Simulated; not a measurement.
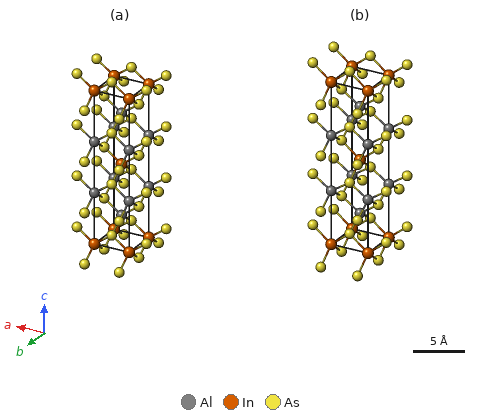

The structure of a crystal of Al2InAs3 (a generated structure, set up in I-4m2) (coarse preliminary run) before (left) and after (right) a relaxation, at one scale.

A ball-and-stick model of the conventional cell (2 times the calculation's cell), seen from a free direction. Lengths and directions refer to the drawn axes.

All numbers below come from DFT PBE, scalar-relativistic, plane waves, PAW.

Input file:
```yaml
crystal:
  lattice:
    - [-1.9629459, 1.9629459, 8.32807413]
    - [1.9629459, -1.9629459, 8.32807413]
    - [1.9629459, 1.9629459, -8.32807413]
  atoms:
    - { symbol: Al, position: [0.66666667, 0.66666667, 0.0] }
    - { symbol: Al, position: [0.33333333, 0.33333333, 0.0] }
    - { symbol: In, position: [0.0, 0.0, 0.0] }
    - { symbol: As, position: [0.41666667, 0.91666667, 0.5] }
    - { symbol: As, position: [0.08333333, 0.58333333, 0.5] }
    - { symbol: As, position: [0.75, 0.25, 0.5] }
basis:
  ecutwfc: 420
kpoints:
  mp_grid: { grid: [6, 6, 6] }
hamiltonian:
  xc: pbe
scf:
  occupations: { method: gaussian, width: 0.1 }
  lower_state_search: "off"
output:
  forces: true
  stress: true
  eigenvalues: true
relax:
  adjacent_minimum: "off"
  f_tol: 0.04
  max_steps: 70
  cell: { stress_tol: 0.4 }
```

Run as
```bash
dft run input.yaml --threads 1 --pin off --max-ram 2560MiB --backend cpu --events-out ev --progress --plain --runs-dir out
```

Summarise the run.

Answer. After 3 accepted moves (4 points after the start) the energy has fallen by 223 meV per atom. The largest force component goes from 2.3 to 0.0082 eV/Å. The pressure goes from 16.22 to 0.10 GPa. The SCF was repeated once at an unchanged geometry on a basis and grid sized afresh for the cell, which shifted the energy by 1.5 meV per atom at most. The largest moves relative to the cell, 0.16 Å, are those of As4 and As5. As4 goes along −c. Largest moves by element: As 0.16 Å, Al 0.07 Å. In stays in place. The volume changes by +18.3 %, with a = b 3.926 → 4.151 Å (+5.7 %), c 16.656 → 17.625 Å (+5.8 %). Among the contacts that change: In3–As4 2.404 → 2.641 Å, Al1–As6 2.404 → 2.503 Å, Al1–As5 2.404 → 2.489 Å. Among the angles between lasting bonds that change: In3–As5–In3 109.5° → 103.6°, As4–In3–As4 109.5° → 103.6°, As5–Al1–As5 109.5° → 113.0°. The space group stays I-4m2 (No. 119). The run took 36 s on 1 thread of Intel(R) Xeon(R) 6975P-C (Granite Rapids), on a shared host, peak memory 0.51 GiB.
